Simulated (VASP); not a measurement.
## Optical-spectrum calculation, with input and output: B6As (part 2 of 4)

The same run, continued: B6As (7 atoms in the cell); Kohn-Sham DFT of a periodic cell, optB86b-vdW, VASP PAW PBE potentials, recommended, spin-polarised (VASP 6.6.1); cutoff 520 eV, 7×7×7 k-mesh, Gaussian smearing of 0.05 eV, collinear spins. The structure was made by swapping elements on the sites of another compound; it need not be a known phase.

Geometry of the input (Å; fractional positions):
```
4.2357  -0.0160  -0.0644
-2.1317  3.6913  -0.0246
-0.0546  -0.0556  3.6433
B  0.0000  0.3336  0.5000
B  0.6664  0.6664  0.5000
B  0.3336  -0.0000  0.5000
B  0.0000  0.6664  0.5000
B  0.3336  0.3336  0.5000
B  0.6664  -0.0000  0.5000
As 0.0000  0.0000  0.0000
```

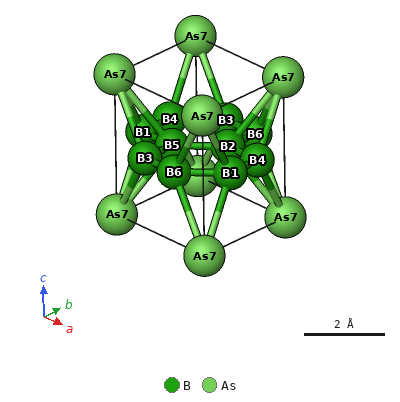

**Figure 1.** The input geometry (ball-and-stick view of the cell of the calculation, seen at an oblique angle; atoms are numbered from 1 in the order of the input).

**Parts of OUTCAR, continued**
```
 k-point     4 :       0.4286   -0.0000    0.0000
  band No.  band energies     occupation
      1      -9.4909      1.00000
      2      -5.8499      1.00000
      3      -2.8405      1.00000
      4      -2.6511      1.00000
      5       0.0257      1.00000
      6       1.4510      1.00000
      7       2.6768      1.00000
      8       3.2399      1.00000
      9       3.6121      1.00000
     10       4.6255      1.00000
     11       4.8897      1.00000
     12       5.2624      1.00000
     13       6.2698      0.00000
     14       7.5583      0.00000
     15       8.6453      0.00000
     16       9.4226      0.00000
     17      13.5349      0.00000
     18      15.1283      0.00000
     19      16.4138      0.00000
     20      17.0522      0.00000
     21      17.7840      0.00000
     22      18.3186      0.00000
     23      19.0915      0.00000

 k-point     5 :      -0.0000    0.1429    0.0000
  band No.  band energies     occupation
      1     -10.1288      1.00000
      2      -3.8173      1.00000
      3      -1.9937      1.00000
      4      -1.6748      1.00000
      5      -1.0141      1.00000
      6      -0.5724      1.00000
      7       0.8186      1.00000
      8       1.4705      1.00000
      9       1.6330      1.00000
     10       6.6261      0.00000
     11       7.4723      0.00000
     12       8.0113      0.00000
     13       8.1049      0.00000
     14       8.6975      0.00000
     15       8.7864      0.00000
     16      10.0024      0.00000
     17      10.8956      0.00000
     18      12.1602      0.00000
     19      13.7048      0.00000
     20      15.5102      0.00000
     21      16.4853      0.00000
     22      18.5571      0.00000
     23      19.2769      0.00000

 [... the levels of 18 k-points are left out ...]

 k-point    24 :      -0.2857    0.4286    0.0000
  band No.  band energies     occupation
      1      -9.5928      1.00000
      2      -5.4764      1.00000
      3      -3.8847      1.00000
      4      -0.9888      1.00000
      5      -0.1268      1.00000
      6       0.8992      1.00000
      7       1.6928      1.00000
      8       3.1954      1.00000
      9       4.1173      1.00000
     10       4.1958      1.00000
     11       4.9317      1.00000
     12       5.7018      1.00000
     13       6.4208      0.00000
     14       7.6846      0.00000
     15       8.4655      0.00000
     16      10.7694      0.00000
     17      13.0986      0.00000
     18      14.4039      0.00000
     19      15.8730      0.00000
     20      16.3571      0.00000
     21      17.9727      0.00000
     22      18.4651      0.00000
     23      18.7551      0.00000

 [... further k-points ...]

 spin component 2

 k-point     1 :       0.0000    0.0000    0.0000
  band No.  band energies     occupation
      1     -10.2449      1.00000
      2      -2.8448      1.00000
      3      -1.8286      1.00000
      4      -1.7787      1.00000
      5      -1.1057      1.00000
      6      -0.5514      1.00000
      7       0.2372      1.00000
      8       0.3834      1.00000
      9       1.4347      1.00000
     10       8.1051      0.00000
     11       8.1748      0.00000
     12       8.6115      0.00000
     13       8.6736      0.00000
     14       8.8041      0.00000
     15       8.8879      0.00000
     16       9.8576      0.00000
     17       9.9323      0.00000
     18      10.9250      0.00000
     19      13.1127      0.00000
     20      16.0398      0.00000
     21      16.1175      0.00000
     22      18.4331      0.00000
     23      18.5788      0.00000

 k-point     2 :       0.1429   -0.0000    0.0000
  band No.  band energies     occupation
      1     -10.1267      1.00000
      2      -3.7955      1.00000
      3      -2.0593      1.00000
      4      -1.6502      1.00000
      5      -1.0392      1.00000
      6      -0.5391      1.00000
      7       0.7239      1.00000
      8       1.4968      1.00000
      9       1.7218      1.00000
     10       6.6651      0.00000
     11       7.4118      0.00000
     12       8.0619      0.00000
     13       8.0764      0.00000
     14       8.7155      0.00000
     15       8.8451      0.00000
     16       9.8844      0.00000
     17      10.8467      0.00000
     18      12.2024      0.00000
     19      13.7382      0.00000
     20      15.5634      0.00000
     21      16.4175      0.00000
     22      18.6561      0.00000
     23      19.2751      0.00000

 k-point     3 :       0.2857   -0.0000    0.0000
  band No.  band energies     occupation
      1      -9.8152      1.00000
      2      -5.0201      1.00000
      3      -2.4384      1.00000
      4      -2.4302      1.00000
      5      -0.5385      1.00000
      6       0.7611      1.00000
      7       1.7929      1.00000
      8       1.8258      1.00000
      9       3.4381      1.00000
     10       4.8509      1.00000
     11       6.5747      0.00000
     12       6.6536      0.00000
     13       6.7149      0.00000
     14       8.0785      0.00000
     15       8.7385      0.00000
     16       9.6206      0.00000
     17      12.7702      0.00000
     18      13.8647      0.00000
     19      14.6081      0.00000
     20      15.8530      0.00000
     21      17.4988      0.00000
     22      18.6406      0.00000
     23      19.8832      0.00000

 k-point     4 :       0.4286   -0.0000    0.0000
  band No.  band energies     occupation
      1      -9.4909      1.00000
      2      -5.8499      1.00000
      3      -2.8405      1.00000
      4      -2.6511      1.00000
      5       0.0257      1.00000
      6       1.4510      1.00000
      7       2.6768      1.00000
      8       3.2399      1.00000
      9       3.6121      1.00000
     10       4.6255      1.00000
     11       4.8897      1.00000
     12       5.2624      1.00000
     13       6.2698      0.00000
     14       7.5583      0.00000
     15       8.6453      0.00000
     16       9.4226      0.00000
     17      13.5350      0.00000
     18      15.1284      0.00000
     19      16.4138      0.00000
     20      17.0522      0.00000
     21      17.7840      0.00000
     22      18.3186      0.00000
     23      19.0915      0.00000

 k-point     5 :      -0.0000    0.1429    0.0000
  band No.  band energies     occupation
      1     -10.1288      1.00000
      2      -3.8173      1.00000
      3      -1.9937      1.00000
      4      -1.6748      1.00000
      5      -1.0141      1.00000
      6      -0.5724      1.00000
      7       0.8187      1.00000
      8       1.4705      1.00000
      9       1.6330      1.00000
     10       6.6262      0.00000
     11       7.4723      0.00000
     12       8.0113      0.00000
     13       8.1049      0.00000
     14       8.6975      0.00000
     15       8.7863      0.00000
     16      10.0025      0.00000
     17      10.8956      0.00000
     18      12.1602      0.00000
     19      13.7048      0.00000
     20      15.5102      0.00000
     21      16.4853      0.00000
     22      18.5572      0.00000
     23      19.2770      0.00000

 [... the levels of 18 k-points are left out ...]

 k-point    24 :      -0.2857    0.4286    0.0000
  band No.  band energies     occupation
      1      -9.5928      1.00000
      2      -5.4764      1.00000
      3      -3.8847      1.00000
      4      -0.9888      1.00000
      5      -0.1268      1.00000
      6       0.8992      1.00000
      7       1.6929      1.00000
      8       3.1954      1.00000
      9       4.1173      1.00000
     10       4.1958      1.00000
     11       4.9317      1.00000
     12       5.7018      1.00000
     13       6.4208      0.00000
     14       7.6846      0.00000
     15       8.4655      0.00000
     16      10.7694      0.00000
     17      13.0987      0.00000
     18      14.4039      0.00000
     19      15.8731      0.00000
     20      16.3571      0.00000
     21      17.9727      0.00000
     22      18.4651      0.00000
     23      18.7551      0.00000

 [... further k-points ...]

 [bands above 23 left out]

------------------------ aborting loop because EDIFF is reached ----------------------------------------

  FORCE on cell =-STRESS in cart. coord.  units (eV):
  Direction    XX          YY          ZZ          XY          YZ          ZX
  --------------------------------------------------------------------------------------
  -------------------------------------------------------------------------------------
  Total       61.3063098     60.2116589      4.7332029      0.9727840     -0.1113674     -0.1249127
  in kB     1728.8522640   1697.9828529    133.4774288     27.4327349     -3.1405867     -3.5225677
  external PRESSURE =    1186.7708486 kB  Pullay stress =       0.0000000 kB

 VOLUME and BASIS-vectors are now :
 -----------------------------------------------------------------------------
  energy-cutoff  :      520.00
  volume of cell :       56.81
      direct lattice vectors                 reciprocal lattice vectors
     4.235676000 -0.015972000 -0.064421000     0.236691026  0.136721837  0.005631365
    -2.131670000  3.691331000 -0.024576000     0.001087242  0.271560535  0.004157657
    -0.054588000 -0.055562000  3.643349000     0.004192459  0.004249285  0.274600363

 POSITION                                       TOTAL-FORCE (eV/Angst)
 -----------------------------------------------------------------------------------
     -0.73845      1.20369      1.81348        -0.274055      0.476178      0.054686
      1.37479      2.42143      1.76237        -0.282292      0.180186     -0.214610
      1.38578     -0.03311      1.80018        -0.021409      0.335400      0.150425
     -1.44781      2.43208      1.80530         0.274055     -0.476178     -0.054686
      0.67463      1.19836      1.79198         0.282292     -0.180186      0.214610
      2.79531     -0.03842      1.77875         0.021409     -0.335400     -0.150425
      0.00000      0.00000      0.00000         0.000000     -0.000000      0.000000
 -----------------------------------------------------------------------------------
    total drift:                               -0.000000      0.000000      0.000000

  FREE ENERGIE OF THE ION-ELECTRON SYSTEM (eV)
  ---------------------------------------------------
  free  energy   TOTEN  =       -24.2295293618 eV

  energy  without entropy=      -24.2271612045  energy(sigma->0) =      -24.22834528

Total vdW correction in eV:      2.2084348

 electrical conductivity sigma (Mega S m-1) (frequency dependency in vasprun.xml)
  --------------------------------------------------------------------------------------
       0.030      -0.016      -0.016
      -0.016       0.045      -0.014
      -0.016      -0.014       0.246

  frequency dependent IMAGINARY DIELECTRIC FUNCTION (independent particle, no local field effects) density-density
     E(ev)      X         Y         Z        XY        YZ        ZX
  --------------------------------------------------------------------------------------------------------------
     0.00000     0.00000     0.00000     0.00000     0.00000     0.00000     0.00000
     0.50619     0.90248     1.11659     7.20104    -0.01369    -0.77025    -0.79679
     1.01237     9.37883     9.14905     6.64142    -0.97058    -2.90952    -2.96184
     1.51856     3.34057     3.57891     5.68155    -0.29415     0.14086     0.06519
     2.02475     3.58630     3.33557    10.41473     0.18879     0.57205     0.59134
     2.53093     4.41178     4.56866    25.73919    -0.17288     0.16460     0.24373
     3.03712     4.41658     4.00194    16.61744     0.10246     0.03047     0.12697
     3.54331    11.04510    11.14735    26.81985     0.19494     0.57368     0.52857
     4.04949     9.40876     9.46089    13.70821    -0.32266     0.34364     0.29824
     4.55568     9.12712     8.80030    14.44176    -0.41017    -1.12582    -1.06554
     5.06187     9.13862     9.56692     9.91129    -0.50842     1.62400     0.23282
     5.56805     8.05481     8.33457     8.32005     0.24935     1.23263     1.06669
     6.07424     5.10386     5.37056     5.42651    -0.11804     0.14969     0.23443
     6.58043     2.28708     2.37118     4.34002    -0.08346    -0.07717    -0.04952
     7.08661     2.03769     2.01273     6.83024    -0.11975    -0.04397    -0.10221
     7.59280     1.85542     1.85677     4.75682     0.13012    -0.10928    -0.12082
     8.09899     1.20588     1.14870     3.78754     0.01152     0.10064     0.10376
     8.60517     1.18094     1.14631     2.94221     0.01548     0.02371     0.07218
     9.11136     1.13510     1.13735     3.03434    -0.02867     0.12039     0.11420
     9.61755     0.88084     0.89174     2.12539    -0.00470     0.08094     0.05091
    10.12373     0.98869     0.95609     1.96993     0.02497     0.08910     0.04645
    10.62992     0.89597     0.93360     2.26172    -0.05097     0.04574     0.02909
    11.13611     1.14497     1.16072     1.97460     0.03525     0.12408     0.11360
    11.64229     1.55507     1.55088     1.90116     0.01931     0.03768     0.03527
    12.14848     1.60021     1.68587     1.62999    -0.17725     0.04986     0.03807
    12.65467     2.47462     2.52137     1.22115    -0.13647    -0.05749    -0.05915
    13.16085     2.90695     2.90398     1.03398     0.01473    -0.01121    -0.00507
    13.66704     4.12700     4.28248     0.89678     0.04654     0.00660     0.03038
    14.17323     4.82626     4.78739     0.90051     0.10299    -0.02876    -0.02620
    14.67941     3.12648     3.04317     0.82660     0.04293    -0.03707    -0.02615
    15.18560     2.80746     2.76173     0.49773     0.11232    -0.05100    -0.05241
    15.69179     1.90963     1.93053     0.51309     0.02451     0.02565     0.02043
    16.19797     1.95876     1.90196     0.52284     0.05545    -0.03810    -0.03671
    16.70416     1.52857     1.62564     0.37095    -0.01856    -0.04302    -0.04692
    17.21035     1.27938     1.32078     0.58278    -0.02561    -0.01535    -0.01949
    17.71653     1.23759     1.32255     0.61856    -0.06052    -0.04523    -0.04562
    18.22272     1.57586     1.57312     0.71535    -0.01836    -0.03862    -0.04122
    18.72891     1.04759     1.01971     0.81104     0.00307    -0.02998    -0.00980
    19.23509     1.00373     0.97388     0.76976     0.06088     0.03090     0.03233
    19.74128     0.74621     0.74927     0.53406    -0.01568    -0.00664    -0.01815
    20.24747     0.79082     0.78587     0.54574     0.00705     0.01941     0.01780
    20.75365     0.66925     0.67764     0.36140    -0.00852    -0.00013    -0.00160
    21.25984     0.66006     0.67644     0.46457     0.00324    -0.00090    -0.00003
    21.76603     0.66028     0.63365     0.43722     0.02735    -0.00949    -0.00810
    22.27221     0.50518     0.49564     0.46851    -0.00015     0.01353     0.00723
    22.77840     0.66394     0.67578     0.28184    -0.01634     0.01036     0.01422
    23.28459     0.53462     0.55299     0.32103    -0.01421    -0.00524    -0.01247
    23.79077     0.51333     0.56029     0.30165    -0.02251     0.00336    -0.00012
    24.29696     0.37361     0.36207     0.28564     0.00881     0.00487     0.00781
    24.80315     0.36394     0.36199     0.23787     0.01724    -0.00325    -0.00196
    25.30933     0.34749     0.34815     0.19133    -0.01957    -0.00275    -0.00232
    25.81552     0.27651     0.28149     0.16706     0.00252    -0.00401    -0.00187
    26.32171     0.26700     0.27689     0.17090    -0.01531    -0.00742    -0.00751
    26.82789     0.25094     0.23111     0.13257     0.00042    -0.00354    -0.00164
    27.33408     0.18823     0.18227     0.09637    -0.00135    -0.00091     0.00057
    27.84026     0.19630     0.20611     0.09177    -0.01086    -0.00934    -0.00741
    28.34645     0.13865     0.13177     0.07645    -0.00121     0.00042    -0.00054
    28.85264     0.12059     0.11942     0.06749    -0.00099    -0.00043    -0.00218
    29.35882     0.12163     0.12170     0.05421    -0.00186    -0.00487    -0.00518
    29.86501     0.08317     0.08424     0.06642    -0.00066     0.00350     0.00337
    30.37120     0.09612     0.09147     0.05904     0.00421    -0.00145    -0.00073
    30.87738     0.07186     0.06984     0.06340     0.00269     0.00124     0.00093
    31.38357     0.05860     0.06139     0.05761    -0.00465    -0.00015     0.00242
    31.88976     0.05081     0.05474     0.03506    -0.00341     0.00193     0.00107
    32.39594     0.04408     0.04273     0.02985     0.00292     0.00063     0.00026
    32.90213     0.04364     0.04062     0.02196     0.00162    -0.00042    -0.00109
    33.40832     0.02036     0.02120     0.02352    -0.00030    -0.00014     0.00038
    33.91450     0.02027     0.02199     0.02535     0.00008    -0.00176    -0.00188
    34.42069     0.01409     0.01381     0.03080     0.00020     0.00158     0.00173
    34.92688     0.01250     0.01261     0.02109     0.00013     0.00047     0.00050
    35.43306     0.01117     0.01132     0.02290     0.00014     0.00065     0.00054
    35.93925     0.00672     0.00704     0.00907    -0.00004     0.00028     0.00031
    36.44544     0.00565     0.00564     0.00776    -0.00014    -0.00004     0.00002
    36.95162     0.00526     0.00538     0.00624    -0.00016     0.00029     0.00024
```

The VASP run behind this (7 atoms in its input) needed 8.7 min (wall time) on one MPI rank of Intel Xeon Platinum 8259CL (Skylake/Cascade Lake). Launch command: `mpirun -np 1 vasp_std > vasp.out`. The host was shared, so the time is rough.
